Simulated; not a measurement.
# Molecular dynamics of Si (part 1 of 5)

The run: molecular dynamics of Si (defect cell, 17 atoms in the cell). Method and program: DFT PBEsol, scalar-relativistic, plane waves, PAW, PAW set soft_1, no spin polarisation.

It belongs to a series of runs on one base structure; here: dynamics from the last frame of the run before.

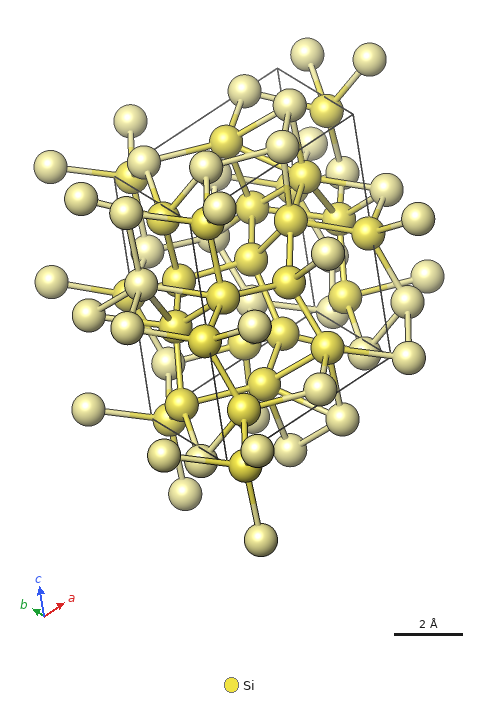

The starting structure (ball-and-stick view of the cell of the calculation, seen slightly off an axis; neighbours outside the cell are drawn fainter).

Results in brief:

| quantity | value |
| --- | --- |
| outcome | finished |
| mean temperature over the second half | 1125 K |
| trajectory | 260 steps, 520 fs |
| ensemble | nvt_langevin |
| temperature in the input | 1260.0 K |
| time step | 2 fs |
| electrons treated | 68 |
| potential energy (free energy of the electrons) (last step) | −10558.1353 eV |
| Fermi energy (last step) | 6.899 eV |
| largest force (length of the vector) (last step) | 2.984 eV/Å |
| hardware | 1 thread of Arm Neoverse V1, 24 GiB of memory available, shared host |
| wall time | 25 min |
| peak memory | 0.54 GiB |

Notes:

The program warns: the PAW datasets were made with another functional. The k-point mesh may be coarse for a cell of this size, so the results may not be converged.

Input file:
```yaml
crystal:
  lattice:
    - [0.0, 5.43, 5.43]
    - [5.43, 0.0, 5.43]
    - [5.43, 5.43, 0.0]
  atoms:
    - { symbol: Si, position: [0.08540979, -0.03244596, -0.03642666] }
    - { symbol: Si, position: [0.17529442, 0.09604674, 0.12963478] }
    - { symbol: Si, position: [-0.00629133, 0.03402564, 0.50509815] }
    - { symbol: Si, position: [0.17906598, 0.15588023, 0.57950847] }
    - { symbol: Si, position: [0.01809799, 0.42567608, -0.07462252] }
    - { symbol: Si, position: [0.03307069, 0.61980867, 0.11367661] }
    - { symbol: Si, position: [0.029585, 0.52300625, 0.45572836] }
    - { symbol: Si, position: [0.14333136, 0.66675869, 0.56815364] }
    - { symbol: Si, position: [0.55542087, -0.06255334, 0.0751021] }
    - { symbol: Si, position: [0.69403159, 0.100278, 0.15396749] }
    - { symbol: Si, position: [0.5332123, 0.09314763, 0.49668544] }
    - { symbol: Si, position: [0.62167387, 0.15612617, 0.700974] }
    - { symbol: Si, position: [0.4479026, 0.46362698, 0.04424773] }
    - { symbol: Si, position: [0.6282288, 0.55317022, 0.15529923] }
    - { symbol: Si, position: [0.50858633, 0.52653192, 0.51971665] }
    - { symbol: Si, position: [0.62088259, 0.68703548, 0.65295386] }
    - { symbol: Si, position: [-0.20589326, 0.30899011, 0.77467838] }
basis:
  ecutwfc: 420.0
kpoints:
  mp_grid: { grid: [2, 2, 2] }
hamiltonian:
  xc: pbesol
  pseudopotentials: { kind: paw, paw: { folder: soft_1 } }
scf:
  occupations: { method: fermi_dirac, width: 0.05 }
  lower_state_search: "off"
md:
  timestep: 2
  n_steps: 260
  ensemble: nvt_langevin
  temperature: 1260.0
  initial_velocities: maxwell_boltzmann
  seed: 337330
  friction: 0.005
```

Launched with:
```bash
dft run input.yaml --threads 1 --pin off --max-ram 3072MiB --backend cpu --events-out ev --progress --plain --runs-dir out
```

Output:
```
Warning: md: disabling space-group detection — thermal motion breaks the input geometry's symmetry, so no spatial operation reduces the k-mesh or symmetrises the density; time reversal is kept, so that k and −k are solved as one point where they differ and the mesh holds both, and exact exchange and, on two spinor components, a DFT+U term hold to it where the run has them: on two components no moment then forms, and a state that bears one, which a typed moment (crystal.atoms[].spin; refused beside efield: under a hybrid functional) reaches, can lie lower, under hf by electronvolts; crystal.symmetry.detect: false (a key that needs symmetry detection or time reversal refuses this as the deck is read) with time_reversal: false beside it drops time reversal too
Warning: [file] the record states the generating functional pbe (its physics header spells it `PBE`), which answers neither for hamiltonian.xc's functional nor for the pbesol family's — results may be inconsistent (PPs are generated against a specific XC)
Engine: dft, aarch64-unknown-linux-gnu
Pseudopotentials: kind: paw
Pseudopotential: Si, paw, valence charge 4, recommended cutoff 420 eV (normal), [file]
Functional definition: PBEsol
  exchange = pbesol_x
  correlation = pbesol_c
Crystal: 17 atoms, lattice volume = 320.206 Å³
Basis set: ecut = 420 eV, 6231 PW (Γ), exchange–correlation on 108×108×108 points (8 copies of the dense FFT grid, shifted against one another)
Bands: 51, of which v1, the nominal top of the filled ones, is band 34 counted from 1 (33 counted from 0)
Symmetry: 1 space group operations
k-points: 8
Non-local potential: Si, projectors of the file, l = 0: 2, l = 1: 2, l = 2: 1
PAW form: soft (Blöchl's): semilocal exchange-correlation on the pseudo side does not see the compensation charge
PAW frozen core: Si, regenerated for the run's functional, and the local potential with it (the file was generated under x = pbe(κ = 0.804, μ = 0.2195149727645171), c = pbe(β = 0.06672455060314922))
PAW one-centre angular grid: Si, 110 points (default); XC on 64 Gauss nodes
Initial density: superposition of atomic densities (chi_scale 0.1, normalization cell)
Initial wavefunctions: pseudopotential atomic-orbital guess
Functional: x = pbesol(κ = 0.804, μ = 0.12345679012345678), c = pbesol(β = 0.046)
SCF iter   1: F=—  HF=-10560.502448 eV  |F-HF|=—  |Δ(HF+E_count)|=         —  Δρ=3.96e-2  dr2=5.26e0  ethr=3.10e-3  ⟨swp⟩=8.4  Hψ=2313  notcnv=0  defer=15
preconditioner: auto → Kerker (q_TF=auto, 2.107 Å⁻¹)  [metal: Δε(μ)=0.043 eV  Ē_g=7.671 eV  σ=0.050 eV  W_gap=0.21  n_scr=58 (ndim 8)  ℏωp=17.1 eV  f_vac=0.000  D(μ)=5.14/eV (n_scr^D=26)]
SCF iter   2: F=—  HF=-10559.549200 eV  |F-HF|=—  |Δ(HF+E_count)|=   9.53e-1  Δρ=2.36e-2  dr2=1.95e0  ethr=3.10e-3  ⟨swp⟩=1.1  Hψ=473  notcnv=0  defer=25
SCF iter   3: F=—  HF=-10559.012579 eV  |F-HF|=—  |Δ(HF+E_count)|=   5.37e-1  Δρ=2.49e-3  dr2=2.69e-2  ethr=2.87e-3  ⟨swp⟩=3.0  Hψ=713  notcnv=0  defer=25
SCF iter   4: F=—  HF=-10559.014951 eV  |F-HF|=—  |Δ(HF+E_count)|=   2.37e-3  Δρ=6.35e-4  dr2=3.82e-3  ethr=3.96e-5  ⟨swp⟩=3.0  Hψ=620  notcnv=0  defer=48
SCF iter   5: F=—  HF=-10559.014874 eV  |F-HF|=—  |Δ(HF+E_count)|=   7.78e-5  Δρ=1.63e-4  dr2=1.84e-4  ethr=5.61e-6  ⟨swp⟩=2.8  Hψ=611  notcnv=0  defer=48
SCF iter   6: F=—  HF=-10559.014889 eV  |F-HF|=—  |Δ(HF+E_count)|=   1.55e-5  Δρ=3.35e-5  dr2=9.04e-6  ethr=2.70e-7  ⟨swp⟩=3.0  Hψ=715  notcnv=0  defer=48
SCF iter   7: F=—  HF=-10559.014865 eV  |F-HF|=—  |Δ(HF+E_count)|=   2.37e-5  Δρ=1.05e-5  dr2=8.68e-7  ethr=1.33e-8  ⟨swp⟩=2.4  Hψ=640  notcnv=0  defer=48
SCF iter   8: F=—  HF=-10559.014865 eV  |F-HF|=—  |Δ(HF+E_count)|=   2.76e-8  Δρ=1.91e-6  dr2=2.99e-8  ethr=1.28e-9  ⟨swp⟩=2.5  Hψ=607  notcnv=0  defer=48
SCF iter   9: F=-10559.014865 eV  HF=-10559.014865 eV  |F-HF|=3.29e-10  |Δ(HF+E_count)|=   1.09e-9  Δρ=5.47e-7  dr2=1.88e-9  ethr=2.50e-11  ⟨swp⟩=4.1  Hψ=1265  notcnv=0
SCF 1 converged in 9 iterations: F = -10559.014865 eV  dr2 = 1.88e-9
  greatest PAW one-centre occupation: 0.691 electrons in one spin orbital (limit 2), on the Si atom at site 16 (counted from 0), in its partial waves of l = 0
md step     0: t =     0.00 fs  T =  1185.9 K  F+E_penalty+E_count = -10559.01486531 eV  E_kin = 2.605882 eV  (9 SCF iters)
Initial density: handed on by an earlier stage of this run
Initial wavefunctions: those handed on with the density
iter 1 solved again at ethr=1.43e-5 eV; its pass at ethr=3.10e-3 eV (dr2=9.70e-3 eV) is discarded
SCF iter   1: F=—  HF=-10558.972348 eV  |F-HF|=—  |Δ(HF+E_count)|=         —  Δρ=1.72e-3  dr2=1.26e-2  ethr=1.43e-5  ⟨swp⟩=4.2  Hψ=2313  notcnv=0
preconditioner: auto → Kerker (q_TF=auto, 2.107 Å⁻¹)  [metal: Δε(μ)=0.045 eV  Ē_g=7.553 eV  σ=0.050 eV  W_gap=0.22  n_scr=58 (ndim 8)  ℏωp=17.1 eV  f_vac=0.000  D(μ)=6.66/eV (n_scr^D=50)]
SCF iter   2: F=—  HF=-10558.969948 eV  |F-HF|=—  |Δ(HF+E_count)|=   2.40e-3  Δρ=9.63e-4  dr2=3.75e-3  ethr=1.43e-5  ⟨swp⟩=1.0  Hψ=408  notcnv=0
SCF iter   3: F=—  HF=-10558.968966 eV  |F-HF|=—  |Δ(HF+E_count)|=   9.82e-4  Δρ=8.07e-5  dr2=2.25e-5  ethr=5.52e-6  ⟨swp⟩=2.9  Hψ=711  notcnv=0
SCF iter   4: F=—  HF=-10558.968965 eV  |F-HF|=—  |Δ(HF+E_count)|=   5.89e-7  Δρ=1.84e-5  dr2=2.01e-6  ethr=3.31e-8  ⟨swp⟩=2.0  Hψ=676  notcnv=0
SCF iter   5: F=—  HF=-10558.968938 eV  |F-HF|=—  |Δ(HF+E_count)|=   2.78e-5  Δρ=4.58e-6  dr2=1.56e-7  ethr=2.96e-9  ⟨swp⟩=2.4  Hψ=606  notcnv=0
SCF iter   6: F=-10558.968938 eV  HF=-10558.968938 eV  |F-HF|=1.06e-9  |Δ(HF+E_count)|=   8.39e-9  Δρ=9.66e-7  dr2=6.64e-9  ethr=2.50e-11  ⟨swp⟩=5.0  Hψ=1327  notcnv=0
SCF 2 converged in 6 iterations: F = -10558.968938 eV  dr2 = 6.64e-9
md step     1: t =     2.00 fs  T =  1076.4 K  F+E_penalty+E_count = -10558.96893768 eV  E_kin = 2.365279 eV  (6 SCF iters)
[... from here on the SCF iterations and repeated set-up lines of each step are left out, up to the last step ...]
SCF 3 converged in 6 iterations: F = -10558.882100 eV  dr2 = 6.50e-9
md step     2: t =     4.00 fs  T =  1010.4 K  F+E_penalty+E_count = -10558.88209988 eV  E_kin = 2.220298 eV  (6 SCF iters)
md step     3: t =     6.00 fs  T =   936.4 K  F+E_penalty+E_count = -10558.76110158 eV  E_kin = 2.057612 eV  (7 SCF iters)
md step     4: t =     8.00 fs  T =   900.6 K  F+E_penalty+E_count = -10558.61546781 eV  E_kin = 1.978952 eV  (6 SCF iters)
md step     5: t =    10.00 fs  T =   774.1 K  F+E_penalty+E_count = -10558.46058122 eV  E_kin = 1.700915 eV  (5 SCF iters)
md step     6: t =    12.00 fs  T =   660.8 K  F+E_penalty+E_count = -10558.31191264 eV  E_kin = 1.452089 eV  (5 SCF iters)
md step     7: t =    14.00 fs  T =   619.8 K  F+E_penalty+E_count = -10558.17115263 eV  E_kin = 1.361913 eV  (5 SCF iters)
md step     8: t =    16.00 fs  T =   536.5 K  F+E_penalty+E_count = -10558.05542558 eV  E_kin = 1.178812 eV  (5 SCF iters)
md step     9: t =    18.00 fs  T =   484.7 K  F+E_penalty+E_count = -10557.96610475 eV  E_kin = 1.065048 eV  (5 SCF iters)
md step    10: t =    20.00 fs  T =   453.3 K  F+E_penalty+E_count = -10557.89287187 eV  E_kin = 0.996057 eV  (6 SCF iters)
md step    11: t =    22.00 fs  T =   439.1 K  F+E_penalty+E_count = -10557.84289924 eV  E_kin = 0.964945 eV  (5 SCF iters)
md step    12: t =    24.00 fs  T =   504.8 K  F+E_penalty+E_count = -10557.82307801 eV  E_kin = 1.109234 eV  (5 SCF iters)
md step    13: t =    26.00 fs  T =   509.3 K  F+E_penalty+E_count = -10557.83350429 eV  E_kin = 1.119242 eV  (5 SCF iters)
md step    14: t =    28.00 fs  T =   628.7 K  F+E_penalty+E_count = -10557.87253159 eV  E_kin = 1.381618 eV  (5 SCF iters)
md step    15: t =    30.00 fs  T =   635.2 K  F+E_penalty+E_count = -10557.93661913 eV  E_kin = 1.395905 eV  (5 SCF iters)
md step    16: t =    32.00 fs  T =   692.5 K  F+E_penalty+E_count = -10558.02501389 eV  E_kin = 1.521774 eV  (5 SCF iters)
md step    17: t =    34.00 fs  T =   750.4 K  F+E_penalty+E_count = -10558.13544651 eV  E_kin = 1.648909 eV  (5 SCF iters)
md step    18: t =    36.00 fs  T =   758.7 K  F+E_penalty+E_count = -10558.25330273 eV  E_kin = 1.667183 eV  (5 SCF iters)
md step    19: t =    38.00 fs  T =   754.1 K  F+E_penalty+E_count = -10558.36530564 eV  E_kin = 1.656979 eV  (5 SCF iters)
md step    20: t =    40.00 fs  T =   781.6 K  F+E_penalty+E_count = -10558.46709181 eV  E_kin = 1.717475 eV  (6 SCF iters)
md step    21: t =    42.00 fs  T =   819.4 K  F+E_penalty+E_count = -10558.55073481 eV  E_kin = 1.800625 eV  (5 SCF iters)
md step    22: t =    44.00 fs  T =   864.8 K  F+E_penalty+E_count = -10558.61400824 eV  E_kin = 1.900257 eV  (5 SCF iters)
md step    23: t =    46.00 fs  T =   861.1 K  F+E_penalty+E_count = -10558.66119161 eV  E_kin = 1.892277 eV  (5 SCF iters)
md step    24: t =    48.00 fs  T =   904.7 K  F+E_penalty+E_count = -10558.69011903 eV  E_kin = 1.987964 eV  (5 SCF iters)
md step    25: t =    50.00 fs  T =   879.0 K  F+E_penalty+E_count = -10558.69878904 eV  E_kin = 1.931615 eV  (5 SCF iters)
md step    26: t =    52.00 fs  T =   830.1 K  F+E_penalty+E_count = -10558.68815627 eV  E_kin = 1.823991 eV  (5 SCF iters)
md step    27: t =    54.00 fs  T =   785.3 K  F+E_penalty+E_count = -10558.65861522 eV  E_kin = 1.725615 eV  (5 SCF iters)
md step    28: t =    56.00 fs  T =   734.6 K  F+E_penalty+E_count = -10558.62504265 eV  E_kin = 1.614255 eV  (5 SCF iters)
md step    29: t =    58.00 fs  T =   734.6 K  F+E_penalty+E_count = -10558.59673542 eV  E_kin = 1.614306 eV  (4 SCF iters)
md step    30: t =    60.00 fs  T =   748.6 K  F+E_penalty+E_count = -10558.57204651 eV  E_kin = 1.644930 eV  (7 SCF iters)
md step    31: t =    62.00 fs  T =   738.8 K  F+E_penalty+E_count = -10558.54022882 eV  E_kin = 1.623415 eV  (5 SCF iters)
md step    32: t =    64.00 fs  T =   709.3 K  F+E_penalty+E_count = -10558.49514700 eV  E_kin = 1.558635 eV  (5 SCF iters)
md step    33: t =    66.00 fs  T =   704.9 K  F+E_penalty+E_count = -10558.44628514 eV  E_kin = 1.549062 eV  (5 SCF iters)
md step    34: t =    68.00 fs  T =   683.1 K  F+E_penalty+E_count = -10558.40072316 eV  E_kin = 1.501150 eV  (5 SCF iters)
md step    35: t =    70.00 fs  T =   672.2 K  F+E_penalty+E_count = -10558.37273963 eV  E_kin = 1.477185 eV  (5 SCF iters)
md step    36: t =    72.00 fs  T =   647.7 K  F+E_penalty+E_count = -10558.37941771 eV  E_kin = 1.423354 eV  (5 SCF iters)
md step    37: t =    74.00 fs  T =   615.5 K  F+E_penalty+E_count = -10558.42999165 eV  E_kin = 1.352526 eV  (5 SCF iters)
md step    38: t =    76.00 fs  T =   649.8 K  F+E_penalty+E_count = -10558.51786791 eV  E_kin = 1.427823 eV  (5 SCF iters)
md step    39: t =    78.00 fs  T =   668.8 K  F+E_penalty+E_count = -10558.63201911 eV  E_kin = 1.469734 eV  (5 SCF iters)
md step    40: t =    80.00 fs  T =   800.6 K  F+E_penalty+E_count = -10558.76376150 eV  E_kin = 1.759257 eV  (6 SCF iters)
md step    41: t =    82.00 fs  T =   837.3 K  F+E_penalty+E_count = -10558.90051465 eV  E_kin = 1.839983 eV  (5 SCF iters)
md step    42: t =    84.00 fs  T =   990.9 K  F+E_penalty+E_count = -10559.03544435 eV  E_kin = 2.177410 eV  (5 SCF iters)
md step    43: t =    86.00 fs  T =  1047.9 K  F+E_penalty+E_count = -10559.15917383 eV  E_kin = 2.302668 eV  (5 SCF iters)
md step    44: t =    88.00 fs  T =  1021.3 K  F+E_penalty+E_count = -10559.25318026 eV  E_kin = 2.244204 eV  (5 SCF iters)
md step    45: t =    90.00 fs  T =  1022.4 K  F+E_penalty+E_count = -10559.31082431 eV  E_kin = 2.246723 eV  (5 SCF iters)
md step    46: t =    92.00 fs  T =  1067.7 K  F+E_penalty+E_count = -10559.33706345 eV  E_kin = 2.346236 eV  (5 SCF iters)
md step    47: t =    94.00 fs  T =  1130.5 K  F+E_penalty+E_count = -10559.32460573 eV  E_kin = 2.484086 eV  (5 SCF iters)
md step    48: t =    96.00 fs  T =  1060.5 K  F+E_penalty+E_count = -10559.27070511 eV  E_kin = 2.330459 eV  (5 SCF iters)
md step    49: t =    98.00 fs  T =  1059.4 K  F+E_penalty+E_count = -10559.18741752 eV  E_kin = 2.327952 eV  (5 SCF iters)
md step    50: t =   100.00 fs  T =   983.0 K  F+E_penalty+E_count = -10559.08990725 eV  E_kin = 2.160038 eV  (7 SCF iters)
md step    51: t =   102.00 fs  T =   948.9 K  F+E_penalty+E_count = -10558.99181302 eV  E_kin = 2.085063 eV  (5 SCF iters)
md step    52: t =   104.00 fs  T =   955.2 K  F+E_penalty+E_count = -10558.89998458 eV  E_kin = 2.098879 eV  (5 SCF iters)
md step    53: t =   106.00 fs  T =   949.6 K  F+E_penalty+E_count = -10558.82104843 eV  E_kin = 2.086663 eV  (5 SCF iters)
md step    54: t =   108.00 fs  T =   929.4 K  F+E_penalty+E_count = -10558.74884027 eV  E_kin = 2.042190 eV  (5 SCF iters)
md step    55: t =   110.00 fs  T =   896.0 K  F+E_penalty+E_count = -10558.68277627 eV  E_kin = 1.968973 eV  (5 SCF iters)
md step    56: t =   112.00 fs  T =   915.8 K  F+E_penalty+E_count = -10558.65253734 eV  E_kin = 2.012390 eV  (5 SCF iters)
md step    57: t =   114.00 fs  T =   866.8 K  F+E_penalty+E_count = -10558.65537124 eV  E_kin = 1.904642 eV  (5 SCF iters)
md step    58: t =   116.00 fs  T =   899.8 K  F+E_penalty+E_count = -10558.66815727 eV  E_kin = 1.977345 eV  (5 SCF iters)
md step    59: t =   118.00 fs  T =   906.6 K  F+E_penalty+E_count = -10558.69062750 eV  E_kin = 1.992281 eV  (5 SCF iters)
md step    60: t =   120.00 fs  T =   938.0 K  F+E_penalty+E_count = -10558.70819334 eV  E_kin = 2.061226 eV  (7 SCF iters)
md step    61: t =   122.00 fs  T =   965.9 K  F+E_penalty+E_count = -10558.71778836 eV  E_kin = 2.122460 eV  (5 SCF iters)
md step    62: t =   124.00 fs  T =   976.3 K  F+E_penalty+E_count = -10558.73223163 eV  E_kin = 2.145334 eV  (5 SCF iters)
md step    63: t =   126.00 fs  T =  1013.1 K  F+E_penalty+E_count = -10558.75033268 eV  E_kin = 2.226125 eV  (5 SCF iters)
md step    64: t =   128.00 fs  T =   922.6 K  F+E_penalty+E_count = -10558.76938358 eV  E_kin = 2.027409 eV  (5 SCF iters)
md step    65: t =   130.00 fs  T =   868.6 K  F+E_penalty+E_count = -10558.79854185 eV  E_kin = 1.908618 eV  (5 SCF iters)
md step    66: t =   132.00 fs  T =   878.5 K  F+E_penalty+E_count = -10558.83757916 eV  E_kin = 1.930371 eV  (5 SCF iters)
md step    67: t =   134.00 fs  T =   982.3 K  F+E_penalty+E_count = -10558.88014042 eV  E_kin = 2.158589 eV  (5 SCF iters)
md step    68: t =   136.00 fs  T =   987.0 K  F+E_penalty+E_count = -10558.91518087 eV  E_kin = 2.168793 eV  (5 SCF iters)
md step    69: t =   138.00 fs  T =  1053.1 K  F+E_penalty+E_count = -10558.94954478 eV  E_kin = 2.314027 eV  (5 SCF iters)
md step    70: t =   140.00 fs  T =  1120.8 K  F+E_penalty+E_count = -10558.97992197 eV  E_kin = 2.462973 eV  (7 SCF iters)
md step    71: t =   142.00 fs  T =  1082.5 K  F+E_penalty+E_count = -10558.98551839 eV  E_kin = 2.378713 eV  (5 SCF iters)
md step    72: t =   144.00 fs  T =   981.6 K  F+E_penalty+E_count = -10558.97326547 eV  E_kin = 2.156900 eV  (5 SCF iters)
md step    73: t =   146.00 fs  T =   982.7 K  F+E_penalty+E_count = -10558.95798025 eV  E_kin = 2.159417 eV  (5 SCF iters)
md step    74: t =   148.00 fs  T =   993.4 K  F+E_penalty+E_count = -10558.94021202 eV  E_kin = 2.182878 eV  (5 SCF iters)
md step    75: t =   150.00 fs  T =  1014.8 K  F+E_penalty+E_count = -10558.92240335 eV  E_kin = 2.229980 eV  (5 SCF iters)
```
